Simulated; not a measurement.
CoGe

```
Co Ge
1.0
     5.21208    0.00000    0.00000
     0.00000    0.00000   -5.21208
     0.00000    5.21208    0.00000
Co Ge
4 4
Cartesian
  2.6060 0.0000 -2.6060
  0.0000 2.6060 -2.6060
  0.0000 0.0000 0.0000
  2.6060 2.6060 0.0000
  1.3030 1.3030 -3.9091
  3.9091 3.9091 -3.9091
  3.9091 1.3030 -1.3030
  1.3030 3.9091 -1.3030
```

Space group F-43m; started from the zinc blende prototype, which need not be the ambient phase; the program warned that a starting moment wasn't kept; spin-polarised, but the moments vanished.

All numbers below come from an electronic-structure code, DFT r2SCAN, scalar-relativistic, plane waves, PAW.

> What will maps of the valence pseudo-density and electron localisation function show?

Co–Ge (2.26 Å): ρ is about 0.59 e/Å³ halfway; the ELF reaches about 0.50 near the midpoint.

> Does the calculation give a band gap?

It has no gap at the Fermi level in this calculation.

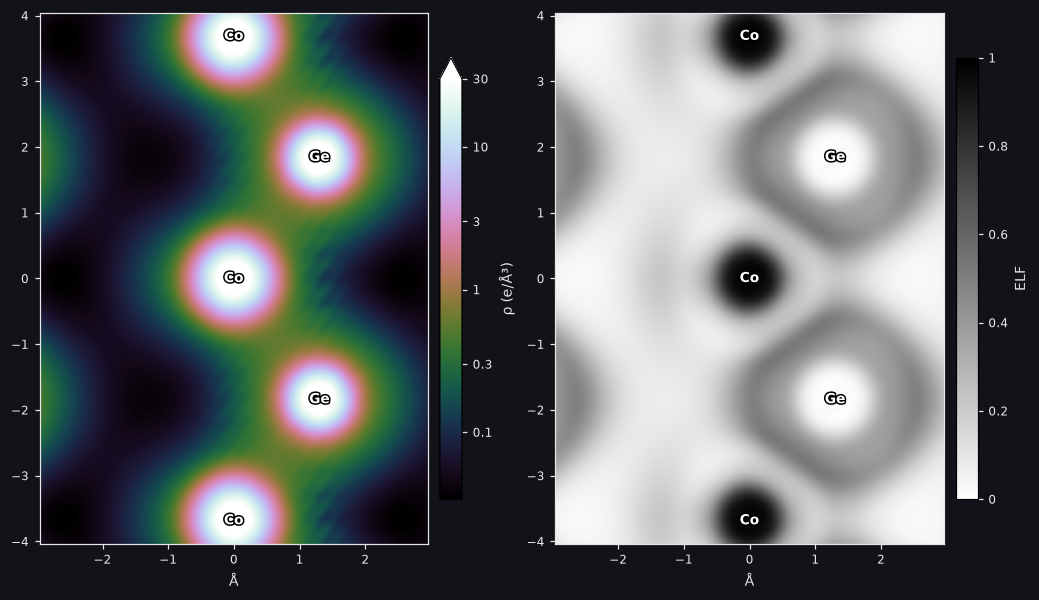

Computed valence pseudo-density and electron localisation function on the (110) plane of the conventional cell, in this order. 

The density is the valence pseudo-density of a PAW calculation; it isn't the true density close to the nuclei.

Timing: a run of the r2SCAN cell relaxation behind this (2 atoms in its input) needed 3.8 min of wall time on one thread of Arm Neoverse V1, with a peak memory of 0.58 GiB. Command: `dft run input.yaml --threads 1 --pin off --max-ram 2560MiB --backend cpu --events-out ev --progress --plain --runs-dir out`. The host was shared with other jobs. The program was a development build.
